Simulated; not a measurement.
ThN (Cmcm, No. 63): the end point of a relaxation at fixed volume with DFT PBE, scalar-relativistic, plane waves, PAW; the starting structure was generated, so it need not be a known form of this composition.

```
Th N
1.0
     3.44488    0.00000    0.00000
     0.00000   13.73520    0.00000
     0.00000    0.00000    3.45186
Th N
4 4
Direct
  0.50000 0.64623 0.25000
  0.00000 0.85377 0.75000
  0.00000 0.14623 0.25000
  0.50000 0.35377 0.75000
  0.50000 0.81819 0.25000
  0.00000 0.68181 0.75000
  0.00000 0.31819 0.25000
  0.50000 0.18181 0.75000
```

> What will a HAADF-like image along [100] show? Simulation: incoherent imaging, intensity Z^1.7 per atom, probe width 1.08 Å, thin sample. The probe carries 25 % of its weight in a tail 2.5 times as wide. The display is stretched by a gamma of 0.65; percentages refer to the linear signal. A slight drift was added.

The columns repeat on a rectangular net of 3.45 × 6.87 Å (plane group p2mg). The brightest columns hold 1 Th per repeat. The N columns make no clear peak of their own: they are too faint or too near a brighter column. The shortest distance between visible columns is 3.33 Å in projection (between Th columns). Along the beam the structure repeats every 3.44 Å (by the cell; the image doesn't show it).

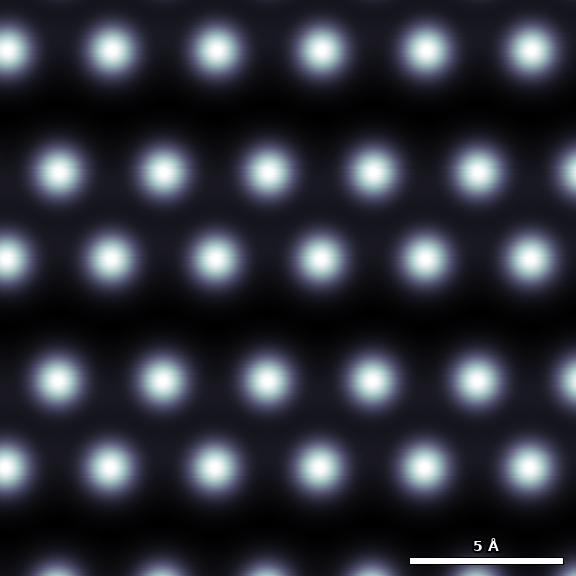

The simulated image.

Cost: the PBE fixed-volume relaxation behind this (4 atoms in its input) took 79 s of wall time on 2 threads of Arm Neoverse V1. Command: `dft run input.yaml --threads 2 --pin off --max-ram 3072MiB --backend cpu --events-out ev --progress --plain --runs-dir out`. The host was shared, so the time is rough. The program was a development build.
